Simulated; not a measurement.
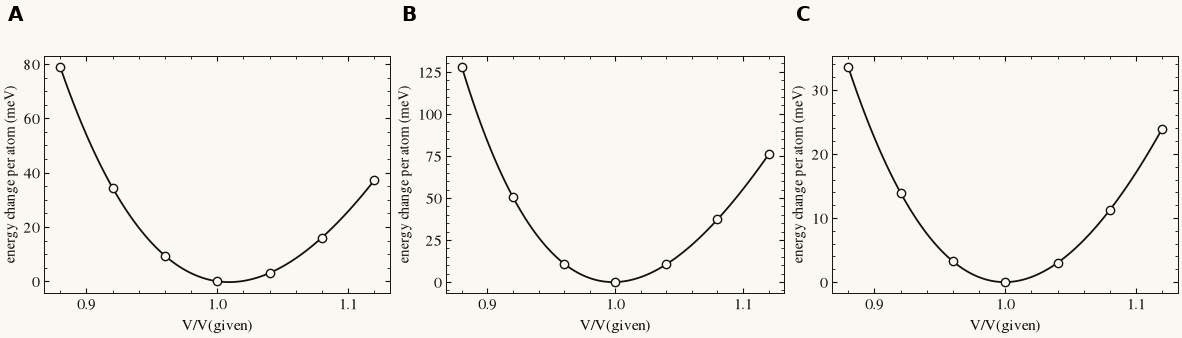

Each panel shows the energy change per atom against V/V(given) for one of these solids: Au, P6/mmm (No. 191), 18.9 Å³/atom; Be, Fd-3m (No. 227), 15.1 Å³/atom; Sn, P6/mmm (No. 191), 28.7 Å³/atom.

Calculation: plane-wave DFT, scalar-relativistic PAW made under PBE with cores redone for the functional, no dispersion; the given relaxed cell is scaled uniformly, energy at zero smearing counts from the unscaled cell, pressure at the given Fermi-Dirac smearing is positive in compression. Level: RPBE, no spin polarisation.

Which panel belongs to which solid?

A is Sn (energy change per atom from 0.00 meV to 78.95 meV, V0 28.98 Å³/atom, B0 41.6 GPa); B is Au (energy change per atom from 0 meV to 128 meV, V0 18.89 Å³/atom, B0 114 GPa); C is Be (energy change per atom from 0.00 meV to 33.58 meV, V0 15.09 Å³/atom, B0 41.4 GPa).

Run times: 21 timed runs behind this (RPBE equation of state; inputs of 2 to 3 atoms) took 0.53 to 8.6 s of wall time each (median 4.3 s), on 2 threads of Arm Neoverse N1 or Arm Neoverse V1 (where recorded). Some hosts were shared with other jobs. The program was a development build.
